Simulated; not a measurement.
Band-structure calculation, with input and output: KF

KF (2 atoms in the cell), computed with DFT, r2SCAN, plane waves, PAW, no spin polarisation.

The structure was built on a prototype by a generator. The geometry comes from this level: r2SCAN (a point of a series of strains). It belongs to a series of runs on one base structure; here: hydrostatic strain -1.5%. Figures and captions count atoms from 1; the log counts them from 0 in places.

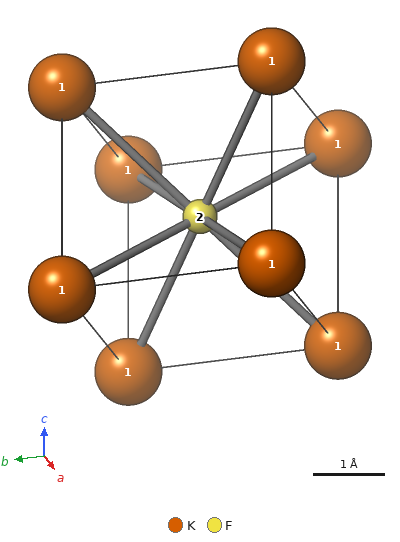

**Figure 1.** The input geometry (ball-and-stick view of the cell of the calculation, seen at an oblique angle; atoms are numbered from 1 in the order of the input).

## Input file
```yaml
crystal:
  lattice:
    - [3.130551907, 0.0, 0.0]
    - [0.0, 3.130551907, 0.0]
    - [0.0, 0.0, 3.130551907]
  atoms:
    - { symbol: K, position: [0.0, 0.0, 0.0] }
    - { symbol: F, position: [0.5, 0.5, 0.5] }
kpoints:
  mp_grid: { grid: [8, 8, 8] }
  band_path:
    path:
      - [0.0, 0.0, 0.0]
      - [0.0, 0.5, 0.0]
      - [0.5, 0.5, 0.0]
      - [0.5, 0.5, 0.5]
      - [0.0, 0.5, 0.5]
    npoints: 1
hamiltonian:
  xc: r2scan
scf:
  occupations: { method: fixed }
  n_extra_bands: 4
output:
  forces: true
  stress: true
  eigenvalues: true
  write_density: true
  write_potential: true
  elf: true
  volumetric_format: npy
```

Command:
```bash
dft run input.yaml --threads 4 --pin off --max-ram 3686MiB --backend cpu --events-out ev --progress --plain --runs-dir out
```

## What the program printed
```
scf.n_extra_bands = 4 over 8 filled bands (N_el = 16.0): the run solves 12 bands
Engine: dft, x86_64-unknown-linux-gnu
Pseudopotentials: kind: paw
Pseudopotential: K, paw, valence charge 9, recommended cutoff 500 eV (meta_gga), K.paw
Pseudopotential: F, paw, valence charge 7, recommended cutoff 500 eV (meta_gga), F.paw
Functional definition: r2SCAN
  parameter k0 = 0.174
  parameter k1 = 0.065
  parameter a1 = 4.9479
  exchange = r2scan_x(k0 = k0, k1 = k1, a1 = a1)
  correlation = r2scan_c
Crystal: 2 atoms, lattice volume = 30.681 Å³
Basis set: ecut = 500 eV, 751 PW (Γ), exchange–correlation on 96×96×96 points (64 copies of the dense FFT grid, shifted against one another)
Bands: 12, of which v1, the nominal top of the filled ones, is band 8 counted from 1 (7 counted from 0)
Symmetry: 48 space group operations
Space group: Pm-3m (ITA 221), of the structure as read, at distance tolerance 3.1e-5 Å
k-points: 35 of 512
Non-local potential: K, projectors of the file, l = 0: 3, l = 1: 2, l = 2: 2
Non-local potential: F, projectors of the file, l = 0: 2, l = 1: 2, l = 2: 1
PAW form: soft (Blöchl's): semilocal exchange-correlation on the pseudo side does not see the compensation charge
PAW frozen core: K, regenerated for the run's functional (the file was generated under x = pbe(κ = 0.804, μ = 0.2195149727645171), c = pbe(β = 0.06672455060314922))
PAW frozen core: F, regenerated for the run's functional (the file was generated under x = pbe(κ = 0.804, μ = 0.2195149727645171), c = pbe(β = 0.06672455060314922))
PAW one-centre angular grid: K, 302 points (default); XC on 160 Gauss nodes
PAW one-centre angular grid: F, 302 points (default); XC on 160 Gauss nodes
Initial density: superposition of atomic densities (neutral atoms: chi_scale 0, normalization atom), corrected by the library's trained network
Initial wavefunctions: pseudopotential atomic-orbital guess
Functional: x = r2scan, c = r2scan; τ floored in thin density (d = 2e-4 eV/Å³)
SCF iter   1: F=—  HF=-2355.031247 eV  |F-HF|=—  |Δ(HF+E_count)|=         —  Δρ=6.51e-3  dr2=1.14e-2  dr2_τ=2.73e-2  ethr=1.77e-3  ⟨swp⟩=4.2  Hψ=2307  notcnv=0  defer=37
preconditioner: auto → none  [insulator: Δε(μ)=8.330 eV  Ē_g=19.440 eV  n_scr=6 (ndim 8)  ℏωp=25.1 eV  f_vac=0.000  ε∞_Penn≈2.7]
SCF iter   2: F=—  HF=-2355.069635 eV  |F-HF|=—  |Δ(HF+E_count)|=   3.84e-2  Δρ=4.73e-3  dr2=2.32e-3  dr2_τ=5.31e-4  ethr=7.10e-5  ⟨swp⟩=2.9  Hψ=1070  notcnv=0  defer=51
SCF iter   3: F=—  HF=-2355.069071 eV  |F-HF|=—  |Δ(HF+E_count)|=   5.64e-4  Δρ=1.46e-3  dr2=2.31e-4  dr2_τ=4.57e-5  ethr=1.45e-5  ⟨swp⟩=2.0  Hψ=734  notcnv=0  defer=59
SCF iter   4: F=—  HF=-2355.069041 eV  |F-HF|=—  |Δ(HF+E_count)|=   3.02e-5  Δρ=2.66e-4  dr2=8.49e-6  dr2_τ=1.70e-6  ethr=1.44e-6  ⟨swp⟩=2.3  Hψ=701  notcnv=0  defer=63
SCF iter   5: F=—  HF=-2355.069043 eV  |F-HF|=—  |Δ(HF+E_count)|=   2.77e-6  Δρ=1.14e-4  dr2=2.94e-6  dr2_τ=6.67e-7  ethr=5.31e-8  ⟨swp⟩=2.0  Hψ=700  notcnv=0  defer=5
SCF iter   6: F=-2355.069043 eV  HF=-2355.069043 eV  |F-HF|=1.17e-8  |Δ(HF+E_count)|=   1.95e-7  Δρ=1.24e-5  dr2=3.48e-8  dr2_τ=3.08e-9  ethr=6.25e-10  ⟨swp⟩=7.0  Hψ=3359  notcnv=0
SCF 1 converged in 6 iterations: F = -2355.069043 eV  dr2 = 3.48e-8
  greatest PAW one-centre occupation: 0.989 electrons in one spin orbital (limit 2), on the K atom at site 0 (counted from 0), in its partial waves of l = 0
NSCF: frozen V_eff on 5 k-points
SCF converged after 6 iterations
Free energy (F): -2355.069043 eV
Harris-Foulkes:  -2355.069043 eV  (|F-HF|=1.17e-8)
Internal energy: -2355.069043 eV  (E = F + TS)
E sigma→0 (E₀):  -2355.069043 eV
Fermi energy:    3.119578 eV
--- Per-component energies (eV) ---
  E_band       = -109.442598
  E_kinetic    = 464.645744
  E_local      = -956.856009  (includes V_loc(G=0)·N_el)
  E_nonlocal   = 85.298181
  E_hartree    = 338.579840
  E_xc         = -215.052192
  E_vxc        = -305.060014  (∫ρ·V_xc dr)
  E_paw        = -990.772114  (= ΣΔE_a)
  E_vpaw       = -94.360324  (= ΣTr[D̂ρ^β])
  E_aug_tail   = 0.001032  (compensation charges beyond the density's cutoff)
  E_vtau       = 19.724905  (kinetic-family band-sum trace: ∫τ·v_τ [+ j·A + Jᵃ·Aᵃ] dr)
  E_ewald      = -1080.685949
  E_core_change = -0.227577  (= ΣΔE_core)
  E_smearing   = -0.000000  (= −TS)
  E_closure    = 0.000000  (closes the sum)
  Σ components = -2355.069043   (vs F -2355.069043, Δ=0.00e0)
--- Forces (eV/Å), atoms counted from 1 ---
  atom   1  K      0.00000000    -0.00000000    -0.00000000
  atom   2  F      0.00000000    -0.00000000     0.00000000
  max |Σ_I F_I| component: 1.28e-29 eV/Å
--- Stress (GPa, compression-positive) ---
        2.214570       0.000000       0.000000
        0.000000       2.214570      -0.000000
        0.000000      -0.000000       2.214570
  P = ⅓ Tr σ = 2.2146 GPa (22.146 kbar)
--- Band table (eV; the first three rows and the last of 35) ---
  k-point 0: bands = ["-24.5673", "-17.0093", "-6.6558", "-6.6558", "-6.6558", "3.1029", "3.1029", "3.1029", "11.2326", "12.2857", "12.2857", "18.4566"]
  k-point 1: bands = ["-24.5385", "-17.0198", "-6.7956", "-6.6323", "-6.6323", "2.8749", "3.0780", "3.0780", "11.6838", "12.4201", "12.7316", "18.1929"]
  k-point 2: bands = ["-24.4678", "-17.0477", "-7.1144", "-6.5748", "-6.5748", "2.3773", "3.0160", "3.0160", "12.7210", "12.7782", "13.9587", "17.6436"]
  k-point 34: bands = ["-24.0636", "-16.8244", "-7.4171", "-7.4171", "-7.4171", "1.8740", "1.8740", "1.8740", "14.9789", "14.9789", "14.9789", "20.1755"]
```

## File rho_z.tsv
```
# z_ang	rho[e/angstrom^3]
# format = dft-planar-average/11
# lattice	3.130551907	0.000000000	0.000000000
# lattice	0.000000000	3.130551907	0.000000000
# lattice	0.000000000	0.000000000	3.130551907
# sites	2
# site	19	0.000000000	0.000000000	0.000000000
# site	9	1.565275954	1.565275954	1.565275954
0.000000	7.213776e-1
0.130440	7.002643e-1
0.260879	6.359752e-1
0.391319	5.335817e-1
0.521759	4.149329e-1
0.652198	3.120470e-1
0.782638	2.524096e-1
0.913078	2.514078e-1
1.043517	3.219306e-1
1.173957	4.737204e-1
1.304397	6.783762e-1
1.434836	8.580001e-1
1.565276	9.294159e-1
1.695716	8.580001e-1
1.826155	6.783762e-1
1.956595	4.737204e-1
2.087035	3.219306e-1
2.217474	2.514078e-1
2.347914	2.524096e-1
2.478354	3.120470e-1
2.608793	4.149329e-1
2.739233	5.335817e-1
2.869673	6.359752e-1
3.000112	7.002643e-1
```

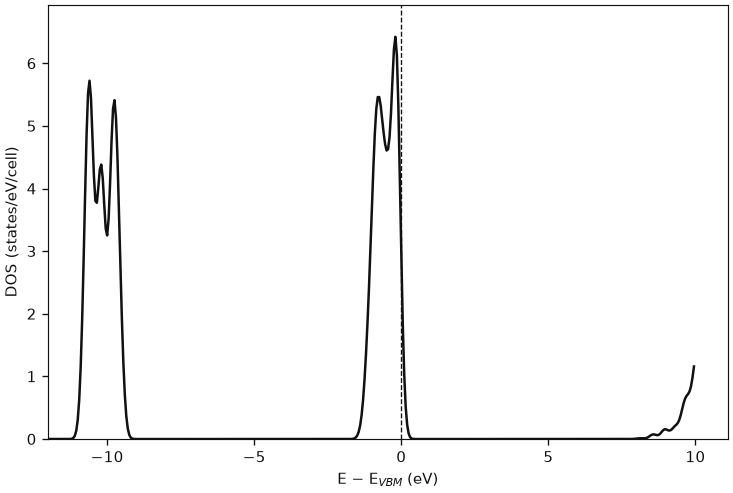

**Figure 2.** Density of states (the curve is built from the levels of the k mesh with Gaussians 0.3 eV wide, which also blur the band edges), with energies from the valence-band top. There is a gap of 8.11 eV on the k-point mesh. Small ripples come from the finite k-point mesh.

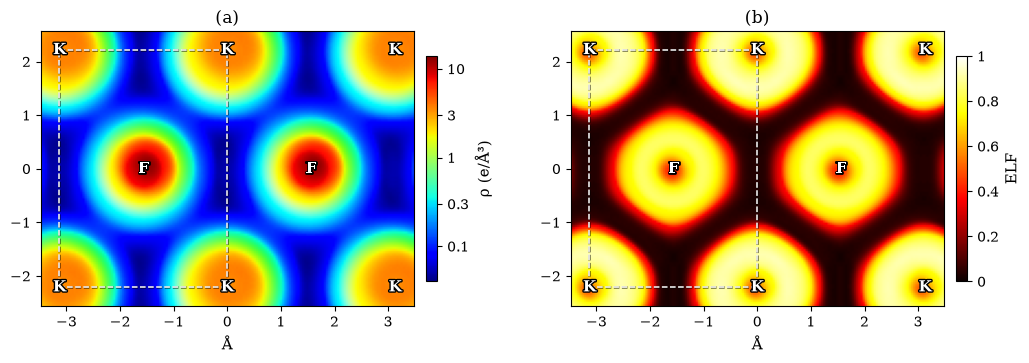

**Figure 3.** (a) valence electron density; (b) electron localisation function on the (110) plane of the conventional cell. The section cuts through K and F sites. K–F (2.71 Å): ρ is about 0.11 e/Å³ halfway; the ELF is about 0.05 at the midpoint (ionic bonding with no shared pair). Away from the nuclei the density in this plane falls to 0.04 e/Å³ at its lowest. The strong features right at K lie inside the PAW spheres (semicore, d or f shells) and say nothing about bonding. In a PAW calculation such maps are meaningful between the atoms, not at the nuclei.

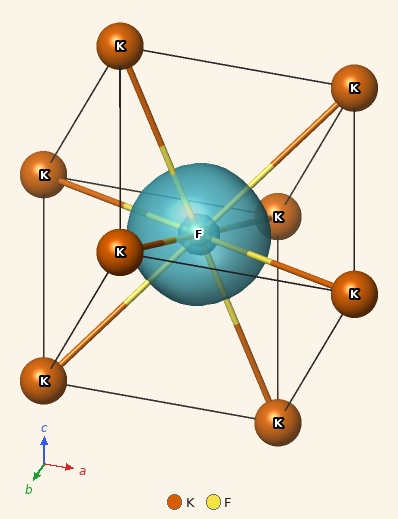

**Figure 4.** Isosurface of the electron localisation function at 0.65 (cyan), seen at an oblique angle. Core shells and regions of very low density are left out. Sticks mark near contacts. The outline is the cell set on symmetry axes.

## Results in brief

```tsv
quantity	value
outcome	converged
space group (tolerance 0.01 Å)	Pm-3m (221)
electrons treated	16
free energy	−2355.0690 eV
Fermi energy	3.120 eV
gap on the k-point mesh	8.11 eV
pressure	2.21 GPa
largest force (length of the vector)	under 0.001 eV/Å
hardware	4 threads of an x86-64 CPU, shared host
wall time	5.2 s (CPU time 5.8 s)
peak memory	0.36 GiB
```
